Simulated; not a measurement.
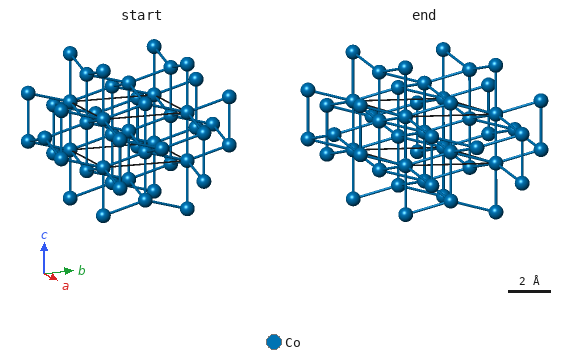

The structure of solid Co (a generated structure, set up in I4_1/amd) before (left) and after (right) a relaxation, at one scale.

The picture is a ball-and-stick view of the conventional cell (2 times the calculation's cell), seen slightly off an axis. Lengths and directions refer to the drawn axes.

Phase: beta-Sn type.

These are results of an electronic-structure code, DFT, PBE, plane waves (420 eV) with PAW, scalar-relativistic, not measurements. Settings: plane-wave cutoff 420 eV; k-point mesh 15 × 15 × 10; occupations fermi dirac; smearing width 0.05 eV; collinear spin; cell and atoms relaxed; force threshold 0.01 eV/Å; at most 60 steps.

Question: Describe what moved and what it gained.

Answer: The run was cut off at its time limit before the program reported convergence, but its last step already meets the force threshold: the largest component is 0.0018 eV/Å against 0.01 eV/Å. The pressure is within 0.01 GPa of its target. No atom moves by more than 0.005 Å relative to the cell. The drawn cell changes as follows: a = b 4.400 → 4.444 Å (+1.0 %), c 2.402 → 2.438 Å (+1.5 %), α 90.0° → 90.2°, β 90.0° → 90.2°, γ 90.0° → 62.9°; the volume changes by −7.8 %. Some distances before and after: Co–Co 2.402 → 2.438 Å, Co–Co 2.280 → 2.305 Å. Among the angles between lasting bonds that change: Co–Co–Co 94.0° → 119.8°, Co–Co–Co 94.0° → 119.3°, Co–Co–Co 94.0° → 69.3°. The space group (tolerance 0.01 Å) goes from I4_1/amd (No. 141) to C2/c (No. 15). The energy falls by 0.559 eV per cell of the calculation in 11 accepted moves (12 points after the start). The largest force component goes from 0.00024 to 0.0018 eV/Å. Pressure: 7.45 GPa at the start and 0.00 GPa at the end. The line search rejected the trial step at point 9 of the run, counted from 0. The program noted that the starting moments weren't kept. Cost: 30 min on 1 thread of Intel(R) Xeon(R) Platinum 8259CL CPU @ 2.50GHz (Skylake/Cascade Lake) (shared host), peak memory 1 GiB.
